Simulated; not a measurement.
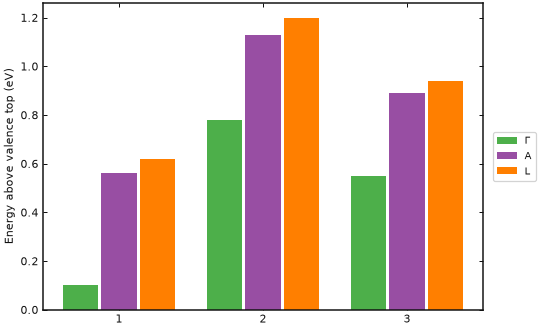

Lowest conduction level at each named k point, counted from the valence-band top at Γ, by several methods on one cell of AlIn₂Sb₃ (ordered alloy on zincblende lattice), space group P3m1, 6 atoms in the cell, relaxed with r2SCAN; a = 4.545 Å, c = 11.131 Å (hexagonal axes). All runs are without spin-orbit coupling and carry no moments.

### Which column is which method? They are HSE06, PBE and r2SCAN.

1 is PBE; 2 is HSE06; 3 is r2SCAN.

| method | program | Γ (eV) | A (eV) | L (eV) |
| --- | --- | --- | --- | --- |
| PBE | unnamed code | 0.10 | 0.56 | 0.62 |
| r2SCAN | unnamed code | 0.55 | 0.89 | 0.94 |
| HSE06 | unnamed code | 0.78 | 1.13 | 1.20 |

### Does HSE06 shift these levels rigidly from PBE?

The shifts are +0.68 eV at Γ, +0.57 eV at A and +0.58 eV at L, and at points that aren't plotted +0.51 eV (M), +0.57 eV (K) and +0.67 eV (H): over the named points that both runs hold, a spread of 0.17 eV on a mean of 0.60 eV, so one shift describes them only roughly.

Settings. PBE: built-in PAW set, 6×6×2 k mesh, 420 eV cutoff, Fermi-Dirac smearing of 0.02 eV. r2SCAN: built-in PAW set, 6×6×2 k mesh, 500 eV cutoff, Fermi-Dirac smearing of 0.02 eV. HSE06: built-in PAW set, 6×6×2 k mesh, 420 eV cutoff, Fermi-Dirac smearing of 0.02 eV.

The cell was built by a generator and needn't be a form met in nature. Spin-orbit coupling is left out, which matters for Sb and In. LDA, GGA and most meta-GGA functionals understate gaps. r2SCAN and HSE06: the PAW data sets were made with another functional.

Wall times with 6 atoms in the input: r2SCAN single point, 5.9 s; PBE band structure, 7.2 s; HSE06 single point, 2.5 min. They ran on 4 threads of Intel Xeon Platinum 8488C (Sapphire Rapids). Launch command: `dft run input.yaml --threads 4 --pin off --max-ram 6451MiB --backend cpu --events-out ev --progress --plain --runs-dir out`. This isn't a like-for-like benchmark. The hosts were shared with other jobs. The program was a development build.
